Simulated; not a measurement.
## What a change does: single-point calculation on Cd

System: Cd (slab, 3 atoms in the cell).
Method of the first run: DFT, PBE, all-electron LAPW, scalar-relativistic, no spin polarisation.

Text and figures count atoms from 1; the logs count them from 0 in places.

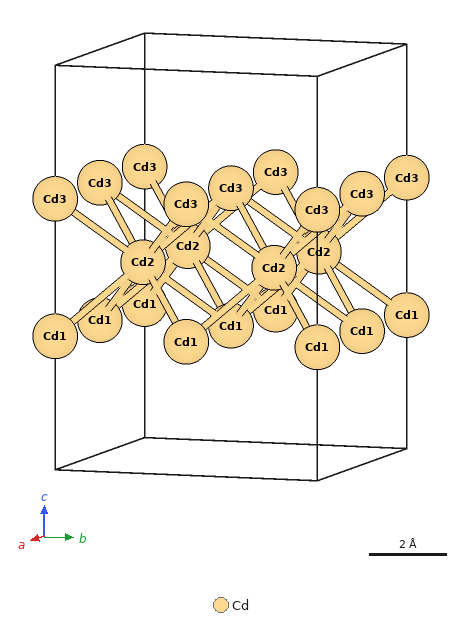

Figure 1. The structure (ball-and-stick view of the 2 × 2 repeat of the cell, with the vacuum cut short, seen slightly off an axis; atoms are numbered from 1 in the order of the input). An atom can appear more than once, as a periodic image. Near neighbours in the periodic cell (some may lie outside the picture): Cd has 4 Cd at 3.12 Å; Cd has 8 Cd at 3.12 Å.

## The input, the first run
```yaml
crystal:
  lattice:
    - [3.6039047669, 0.0, 0.0]
    - [0.0, 3.6039047669, 0.0]
    - [0.0, 0.0, 19.6039]
  atoms:
    - { symbol: Cd, position: [0.0, 0.0, 0.4080819437] }
    - { symbol: Cd, position: [0.5, 0.5, 0.5] }
    - { symbol: Cd, position: [0.0, 0.0, 0.5919180563] }
kpoints:
  mp_grid: { grid: [10, 10, 1] }
scf:
  occupations: { method: fermi_dirac, width: 0.05 }
hamiltonian:
  xc: pbe
  pseudopotentials: { kind: all_electron, lapw: { basis_error: 0.001 } }
output:
  forces: true
  stress: true
  eigenvalues: true
  populations: true
  dos: { projected: true, de: 0.2, e_range: [-14, 8] }
efield:
  axis: 3
  amplitude: 0
  dipole_correction: true
```

Launched with:
```bash
dft run input.yaml --threads 1 --pin off --max-ram 3584MiB --backend cpu --events-out ev --progress --plain --runs-dir out
```

Hardware: 1 thread of Intel Xeon (Granite Rapids), 32 GiB of memory available, shared host.

## Output, shortened to warnings, some set-up lines, iterations and results (the first run)
```
Basis set: ecut = 199.91987752874365 eV, 1621 PW (Γ), exchange–correlation at level 2
Symmetry: 8 space group operations
k-points: 21 of 100
Initial density: superposition of atomic densities (neutral atoms: chi_scale 0, normalization atom)
[...]
SCF iter   1: F=—  HF=-456705.466324 eV  |F-HF|=—  |Δ(HF+E_count)|=         —  Δρ=5.25e-3  dr2=1.21e-1  ethr=1.99e-4  p=0.000 e·Å  D=1.15e-14 V/Å  ΔV_dip=-0.00 eV  …
SCF iter   2: F=—  HF=-456705.487801 eV  |F-HF|=—  |Δ(HF+E_count)|=   2.15e-2  Δρ=2.43e-3  dr2=5.44e-2  ethr=1.99e-4  p=-0.000 e·Å  D=-5.61e-9 V/Å  ΔV_dip=0.00 eV  …
SCF iter   3: F=—  HF=-456705.389111 eV  |F-HF|=—  |Δ(HF+E_count)|=   9.87e-2  Δρ=1.30e-3  dr2=6.24e-3  ethr=9.06e-5  p=0.000 e·Å  D=9.77e-10 V/Å  ΔV_dip=-0.00 eV  …
SCF iter   4: F=—  HF=-456705.384222 eV  |F-HF|=—  |Δ(HF+E_count)|=         —  Δρ=3.65e-4  dr2=4.79e-4  ethr=8.00e-7  p=-0.000 e·Å  D=-9.67e-10 V/Å  ΔV_dip=0.00 eV  …
SCF iter   5: F=—  HF=-456705.384399 eV  |F-HF|=—  |Δ(HF+E_count)|=   1.76e-4  Δρ=8.51e-5  dr2=6.68e-5  ethr=7.99e-7  p=0.000 e·Å  D=2.32e-10 V/Å  ΔV_dip=-0.00 eV  …
SCF iter   6: F=—  HF=-456705.384376 eV  |F-HF|=—  |Δ(HF+E_count)|=   2.27e-5  Δρ=3.05e-5  dr2=4.85e-6  ethr=1.11e-7  p=-0.000 e·Å  D=-5.69e-11 V/Å  ΔV_dip=0.00 eV  …
SCF iter   7: F=—  HF=-456705.384380 eV  |F-HF|=—  |Δ(HF+E_count)|=   4.65e-6  Δρ=1.00e-5  dr2=3.59e-7  ethr=8.08e-9  p=0.000 e·Å  D=1.22e-11 V/Å  ΔV_dip=-0.00 eV  …
SCF iter   8: F=—  HF=-456705.384381 eV  |F-HF|=—  |Δ(HF+E_count)|=   4.02e-7  Δρ=3.28e-6  dr2=1.31e-7  ethr=5.98e-10  p=-0.000 e·Å  D=-5.12e-12 V/Å  ΔV_dip=0.00 eV  …
SCF iter   9: F=-456705.384381 eV  HF=-456705.384381 eV  |F-HF|=5.06e-9  |Δ(HF+E_count)|=   2.22e-8  Δρ=1.09e-6  dr2=4.64e-9  ethr=2.19e-10  p=0.000 e·Å  D=3.59e-12 V/Å  …
SCF 1 converged in 9 iterations: F = -456705.384381 eV  dr2 = 4.64e-9
SCF converged after 9 iterations
Free energy (F): -456705.384381 eV
Harris-Foulkes:  -456705.384381 eV  (|F-HF|=5.06e-9)
Internal energy: -456705.371761 eV  (E = F + TS)
E sigma→0 (E₀):  -456705.378071 eV
Entropy (-TS):   -0.012620 eV (-4.207 meV/atom)
Fermi energy:    0.976884 eV
Dipole field:    D = 0.000000 V/Å  (p = 0.000000 e·Å, saw-weighted, corrected)
Work function:   Φ+ = 4.0632 eV   Φ− = 4.0632 eV
Levels:          The Fermi level and band energies are counted from a zero that moves with the ramp; work functions are not
--- Per-component energies (eV) ---
  E_band       = -1972.175894
  E_kinetic    = 478426.860270
  E_xc         = -12625.948906
  E_efield     = 0.000000  (sawtooth field / dipole correction)
  E_electrostatic = -922506.283125  (all electrons and nuclei)
  E_smearing   = -0.012620  (= −TS)
  E_closure    = 0.000000  (closes the sum)
  E_atoms      = -456704.089820  (free atoms, spherical and without spin; not in F)
  Σ components = -456705.384381   (vs F -456705.384381, Δ=0.00e0)
  Basis errors (estimates in eV, not in F): energy 3.7e-4 per atom: plane waves 3.7e-4 (2.1e-4 summed), levels above the bands 1.8e-47, relativity 4.9e-8, radial functions 8.3e-6, core shells 1.5e-8; eigenvalues (radial functions only) 3.1e-7; not estimated: angular momenta, meshes, grids; target …
--- Forces (eV/Å), atoms counted from 1 ---
  atom   1  Cd    -0.00000000     0.00000000    -0.02703676
  atom   2  Cd     0.00000000     0.00000000     0.00000000
  atom   3  Cd     0.00000000    -0.00000000     0.02703676
  max |Σ_I F_I| component: 3.99e-13 eV/Å
--- Stress (GPa, compression-positive) ---
       -0.590172      -0.000000      -0.000000
       -0.000000      -0.590172      -0.000000
       -0.000000      -0.000000       0.062071
  P = ⅓ Tr σ = -0.3728 GPa (-3.728 kbar)
--- Löwdin populations: 3 sites ---
  site symbol       q [e]
     0     Cd     47.6881
     1     Cd     47.6533
     2     Cd     47.6881
  spilling = 0.006739 (of n_electrons = 144.000000)
```

The input of the second run differs as follows (lines with − go, lines with + come):
```diff
-  occupations: { method: fermi_dirac, width: 0.05 }
+  occupations: { method: methfessel_paxton, width: 0.001 }
-  dos: { projected: true, de: 0.2, e_range: [-14, 8] }
+accuracy: high
```

What does this change do to the results?

The energy of the second run (smearing taken to zero) is 0.7 meV per atom higher, the joint effect of these numerical settings. The largest force goes from 0.027 to 0.054 eV/Å. The SCF takes 19 iterations against 9. On the same kind of shared host the second run took about 1.5 times as long.

## Output, shortened to warnings, some set-up lines, iterations and results (the second run)
```
Basis set: ecut = 199.91987752874365 eV, 1621 PW (Γ), exchange–correlation at level 2
Symmetry: 8 space group operations
k-points: 21 of 100
Initial density: superposition of atomic densities (neutral atoms: chi_scale 0, normalization atom)
[...]
SCF iter   1: F=—  HF=-456705.457882 eV  |F-HF|=—  |Δ(HF+E_count)|=         —  Δρ=5.37e-3  dr2=1.27e-1  ethr=2.09e-4  p=0.000 e·Å  D=1.15e-14 V/Å  ΔV_dip=-0.00 eV  …
SCF iter   2: F=—  HF=-456705.221344 eV  |F-HF|=—  |Δ(HF+E_count)|=   2.37e-1  S|Δr|=    0.00e0  Δρ=5.78e-3  dr2=5.45e-2  ethr=2.09e-4  p=0.000 e·Å  D=3.50e-13 V/Å  …
SCF iter   3: F=—  HF=-456705.219941 eV  |F-HF|=—  |Δ(HF+E_count)|=   1.40e-3  S|Δr|=    0.00e0  Δρ=3.80e-3  dr2=2.99e-2  ethr=9.08e-5  p=0.000 e·Å  D=5.46e-14 V/Å  …
SCF iter   4: F=—  HF=-456705.298107 eV  |F-HF|=—  |Δ(HF+E_count)|=   7.82e-2  S|Δr|=    0.00e0  Δρ=2.12e-3  dr2=1.01e-2  ethr=4.98e-5  p=-0.000 e·Å  D=-6.89e-11 V/Å  …
SCF iter   5: F=—  HF=-456705.366309 eV  |F-HF|=—  |Δ(HF+E_count)|=   6.82e-2  S|Δr|=    0.00e0  Δρ=1.15e-3  dr2=8.02e-3  ethr=1.69e-5  p=-0.000 e·Å  D=-3.66e-11 V/Å  …
[... 10 lines ...]
SCF iter  16: F=—  HF=-456705.375949 eV  |F-HF|=—  |Δ(HF+E_count)|=   2.45e-5  S|Δr|=    0.00e0  Δρ=3.00e-5  dr2=9.49e-7  ethr=3.22e-9  p=-0.000 e·Å  D=-1.59e-8 V/Å  …
SCF iter  17: F=—  HF=-456705.375961 eV  |F-HF|=—  |Δ(HF+E_count)|=   1.20e-5  S|Δr|=    0.00e0  Δρ=1.79e-5  dr2=5.09e-7  ethr=1.58e-9  p=-0.000 e·Å  D=-1.20e-8 V/Å  …
SCF iter  18: F=—  HF=-456705.375969 eV  |F-HF|=—  |Δ(HF+E_count)|=   7.47e-6  S|Δr|=    0.00e0  Δρ=1.03e-5  dr2=1.68e-7  ethr=8.49e-10  p=-0.000 e·Å  D=-7.91e-9 V/Å  …
SCF iter  19: F=-456705.375973 eV  HF=-456705.375971 eV  |F-HF|=1.89e-6  |Δ(HF+E_count)|=   2.23e-6  S|Δr|=    0.00e0  Δρ=7.51e-6  dr2=8.04e-8  ethr=2.80e-10  p=-0.000 e·Å  …
SCF 1 converged in 19 iterations: F = -456705.375973 eV  dr2 = 8.04e-8
SCF converged after 19 iterations
Stability not checked: this state was not tested for a lower state beside it, because cold or Methfessel-Paxton smearing, or corrected tetrahedra, fill the levels in a way that the test cannot read (fill_not_monotonic; see scf.lower_state_search)
Free energy (F): -456705.375973 eV
Harris-Foulkes:  -456705.375971 eV  (|F-HF|=1.89e-6)
Internal energy: -456705.375964 eV  (E = F + TS)
E sigma→0 (E₀):  -456705.375971 eV
Entropy (-TS):   -0.000008 eV (-0.003 meV/atom)
Fermi energy:    0.953896 eV
Dipole field:    D = -0.000000 V/Å  (p = -0.000000 e·Å, saw-weighted, corrected)
Work function:   Φ+ = 4.0985 eV   Φ− = 4.0985 eV
Levels:          The Fermi level and band energies are counted from a zero that moves with the ramp; work functions are not
--- Per-component energies (eV) ---
  E_band       = -1973.710498
  E_kinetic    = 478426.824314
  E_xc         = -12625.935942
  E_efield     = 0.000000  (sawtooth field / dipole correction)
  E_electrostatic = -922506.264337  (all electrons and nuclei)
  E_smearing   = -0.000008  (= −TS)
  E_closure    = 0.000000  (closes the sum)
  E_atoms      = -456704.089820  (free atoms, spherical and without spin; not in F)
  Σ components = -456705.375973   (vs F -456705.375973, Δ=0.00e0)
  Basis errors (estimates in eV, not in F): energy 3.9e-4 per atom: plane waves 3.7e-4 (2.1e-4 summed), levels above the bands 0.0e0, relativity 4.9e-8, radial functions 2.3e-5, core shells 1.6e-8; eigenvalues (radial functions only) 3.1e-7; not estimated: angular momenta, meshes, grids; target …
--- Forces (eV/Å), atoms counted from 1 ---
  atom   1  Cd    -0.00000000     0.00000000    -0.05369951
  atom   2  Cd    -0.00000000     0.00000000    -0.00000001
  atom   3  Cd     0.00000000     0.00000000     0.05369951
  max |Σ_I F_I| component: 3.87e-9 eV/Å
--- Stress (GPa, compression-positive) ---
       -0.635880      -0.000000      -0.000000
       -0.000000      -0.635880      -0.000000
       -0.000000      -0.000000       0.122571
  P = ⅓ Tr σ = -0.3831 GPa (-3.831 kbar)
--- Löwdin populations: 3 sites ---
  site symbol       q [e]
     0     Cd     47.6888
     1     Cd     47.6586
     2     Cd     47.6888
  spilling = 0.006693 (of n_electrons = 144.000000)
```

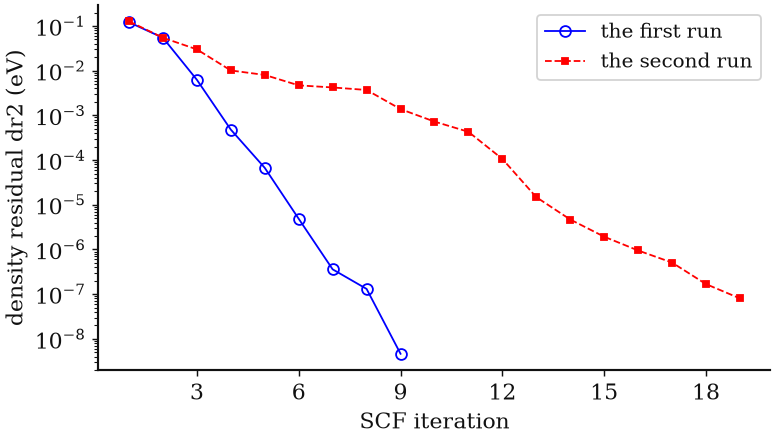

Figure 2. Convergence of the two runs: density residual dr2 against the SCF iteration. The first run takes 9 iterations in all, and the second run takes 19.

## The two runs side by side

```csv
quantity,the first run,the second run
outcome,converged,converged
free energy per atom (eV),−152235.1281,−152235.1253
"energy per atom, smearing taken to zero (eV)",−152235.1260,−152235.1253
largest force (eV/Å),0.027,0.054
SCF iterations,9,19
irreducible k-points,21,21
plane waves at Γ,1621,1621
wall time (shared host),26 s,40 s
```
